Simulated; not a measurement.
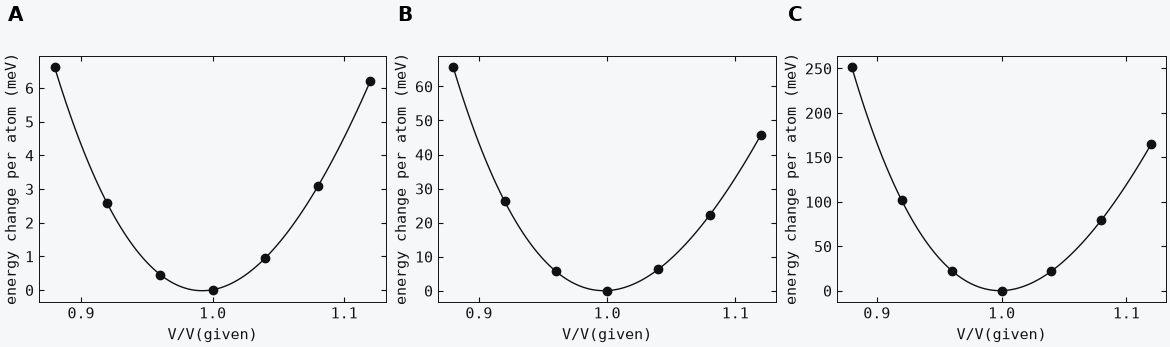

Each panel shows the energy change per atom against V/V(given) for one of these solids: Al, P6/mmm (No. 191), 16.5 Å³/atom; Li, Fd-3m (No. 227), 23.2 Å³/atom; Ru, Im-3m (No. 229), 13.5 Å³/atom.

Method: plane-wave DFT, scalar-relativistic PAW made under PBE with cores redone for the functional, no dispersion; the given relaxed cell is scaled uniformly, energy at zero smearing counts from the unscaled cell, pressure at the given Fermi-Dirac smearing is positive in compression. Level: LDA, no spin polarisation.

**Which panel belongs to which solid?**

A is Li (energy change per atom from 0.00 meV to 6.61 meV, V0 23.07 Å³/atom, B0 6.16 GPa); B is Al (energy change per atom from 0.00 meV to 65.62 meV, V0 16.44 Å³/atom, B0 73.2 GPa); C is Ru (energy change per atom from 0 meV to 251 meV, V0 13.49 Å³/atom, B0 331 GPa).

Cost: 21 timed runs behind this took 0.58 to 1.6 s of wall time each (median 0.98 s), on 2 threads of Arm Neoverse V1 (where recorded). Some hosts were shared with other jobs. The program was a development build.
